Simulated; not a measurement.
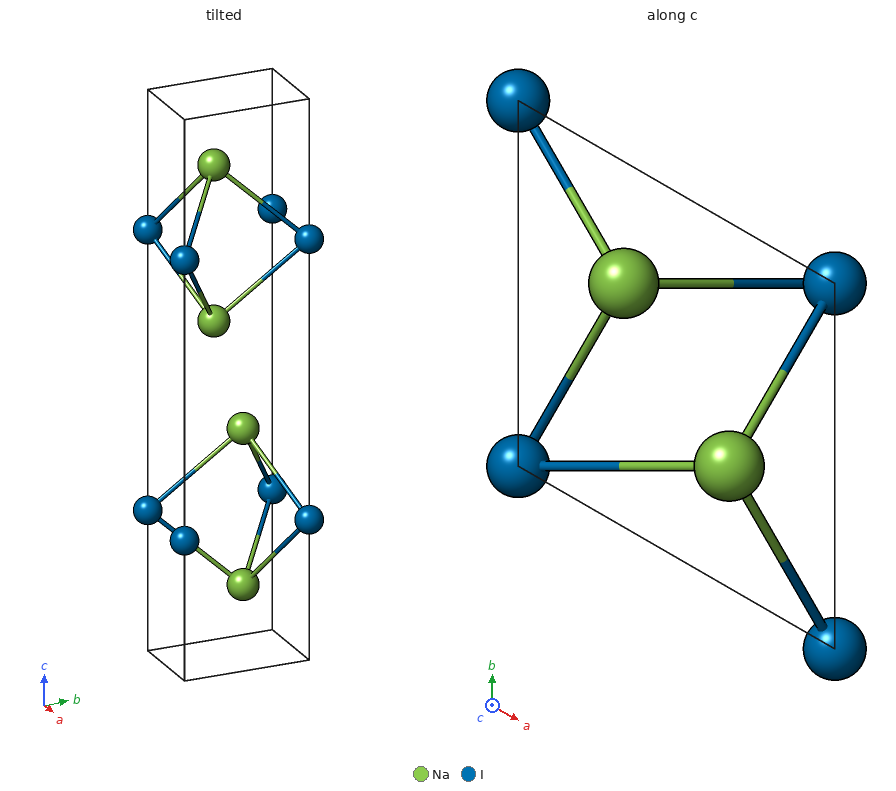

A ball-and-stick rendering, viewed slightly off an axis and along the c axis. The wireframe shows the conventional unit cell. Cell: a = 4.35 Å, b = 4.35 Å, c = 14.69 Å, α = 90.00°, β = 90.00°, γ = 120.00°.

Provenance: a structure type filled with these elements by a generator (whether the compound takes this form wasn't checked). Earlier steps of the study may have refined or changed the cell and positions. A calculation with the program used it as input.

Q: Describe the arrangement of the atoms.

A: Formula: Na$_{2}$I. It belongs to space group P6_3/mmc (No. 194) and has a primitive hexagonal lattice. In the cell are 4 Na, 2 I, which makes 2 formula units. Around each Na lie three I in a trigonal pyramidal arrangement at about 3.2 Å. Each I atom has six Na in a trigonal prismatic arrangement at about 3.2 Å around it. The contacts within bonding distance build Na2I layers parallel to (001).

Level of theory and settings: DFT PBE, scalar-relativistic, plane waves, PAW, a kinetic-energy cutoff of 420 eV, k-point mesh 12×12×4, Gaussian smearing of 0.1 eV, no spin polarisation.

Q: Metal or not?

A: No gap: in this calculation bands cross the Fermi level.

Q: What does a Bader analysis give?

A: Na +0.48 e; I -0.97 e.

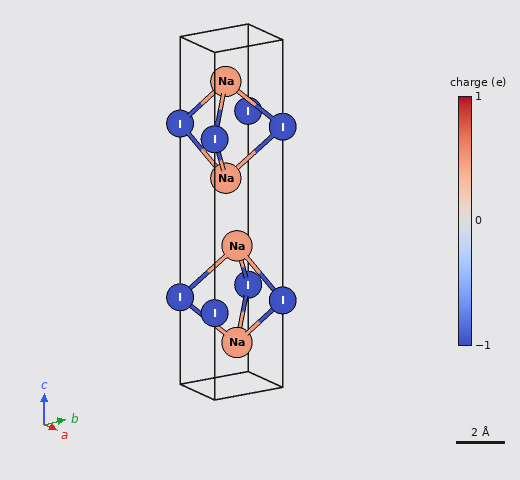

The atoms coloured by those charges. The run's cell of 6 atoms is drawn.

Q: Do the forces and the stress vanish for this geometry?

A: Yes. The largest force is 0.01 eV/Å. The pressure is 0.0 GPa, close to zero.

Time and hardware: the PBE single point behind this (6 atoms in its input) needed 2.5 min on one thread of Arm Neoverse V1, with a peak memory of 1.1 GiB. Launch command: `dft run input.yaml --threads 1 --pin off --max-ram 2048MiB --backend cpu --events-out ev --progress --plain --runs-dir out`. The host was shared, and the program was a development build.
